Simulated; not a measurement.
```
Eu Se
1.0
    -5.97285    5.97285    0.00000
     0.00000    5.97285   -5.97285
    -5.97285    0.00000   -5.97285
Eu Se
8 8
Direct
  0.25000 0.75000 0.75000
  0.25000 0.25000 0.75000
  0.25000 0.75000 0.25000
  0.25000 0.25000 0.25000
  0.75000 0.75000 0.75000
  0.75000 0.25000 0.75000
  0.75000 0.75000 0.25000
  0.75000 0.25000 0.25000
  0.00000 0.00000 0.50000
  0.00000 0.50000 0.50000
  0.00000 0.00000 0.00000
  0.00000 0.50000 0.00000
  0.50000 0.00000 0.50000
  0.50000 0.50000 0.50000
  0.50000 0.00000 0.00000
  0.50000 0.50000 0.00000
```

Space group Fm-3m; a generated structure, not necessarily the stable one; built by placing these elements on a known structure type; no Hubbard U on the f states and no spin–orbit coupling; spin-polarised.

The calculation used DFT PBEsol, scalar-relativistic, plane waves, PAW.

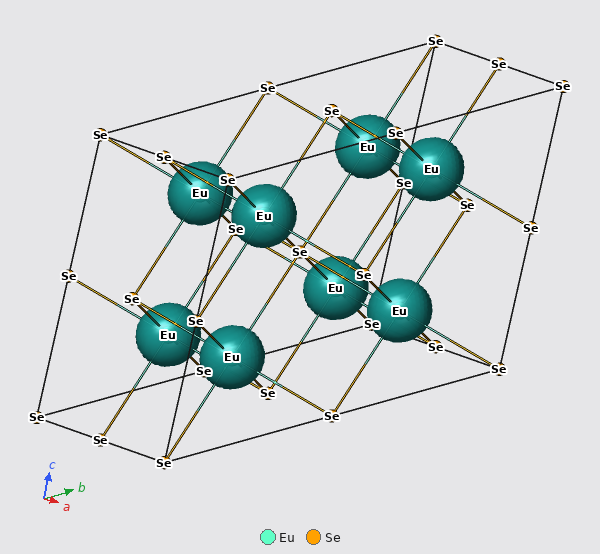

EuSe. Isosurface of the magnetisation density (up minus down) at +0.6 e/Å³ (teal), seen slightly off an axis. Sticks mark near contacts.

In a PAW calculation such maps are meaningful between the atoms, not at the nuclei.

> Where is the spin, and how is it ordered?

The spin density sits on Eu: +6.7 μB (×8) in one cell of 16 atoms, with smaller moments on other sites: Se (up to −0.06 μB): parallel moments (a ferromagnetic arrangement) in this solution. The cell of the calculation (16 atoms) carries 55.7 μB of net spin moment.

Cost: the PBEsol single point behind this (16 atoms in its input) took 4.5 s of wall time on 8 threads of AMD EPYC 9R45 (Zen 5), with a peak memory of 2.6 GiB. Command: `dft run input.yaml --threads 8 --pin off --max-ram 14336MiB --backend cpu --events-out ev --progress --plain --runs-dir out`. The host was shared with other jobs. The program was a development build.
